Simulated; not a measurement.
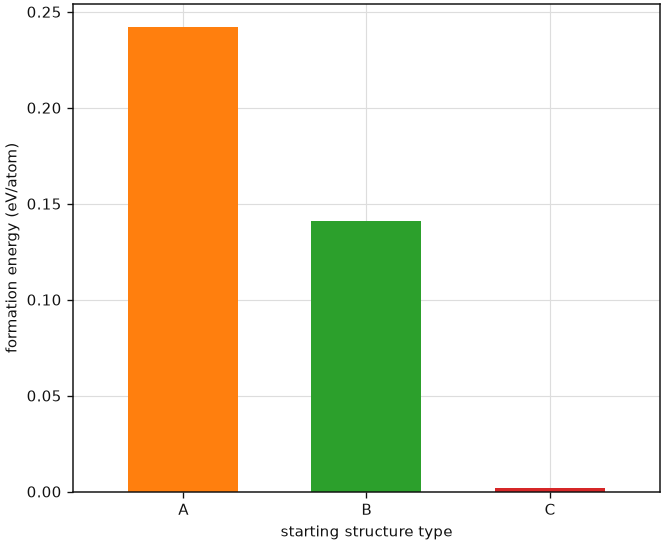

The plot gives the computed formation energy of each starting structure type for BiTe. The labels are replaced by letters. In alphabetical order the cases are: hexagonal BN; nickel arsenide type; zinc blende type.

Computed with an electronic-structure code: a formula put on the sites of a structure type, uncorrected energy per atom over the elements' standard states (H N O F Cl as gases), plane-wave PAW DFT, cell and atoms relaxed at 0 K and 0 GPa, spin start parallel or as listed, metals to 4 meV/atom. Level: r2SCAN, no spin polarisation.

| setting | value |
| --- | --- |
| wave cutoff | 500 eV |

The names give the starting types; a cell can relax into another structure.

Which letter stands for which starting structure type?

A: zinc blende type (0.242 eV/atom); B: hexagonal BN (0.141 eV/atom); C: nickel arsenide type (0.002 eV/atom).

Cost: 3 timed runs behind this (r2SCAN cell relaxation; inputs of 2 to 4 atoms) took 82 s to 6.7 min of wall time each, on one thread of Arm Neoverse V2. The hosts were shared with other jobs. The program was a development build.
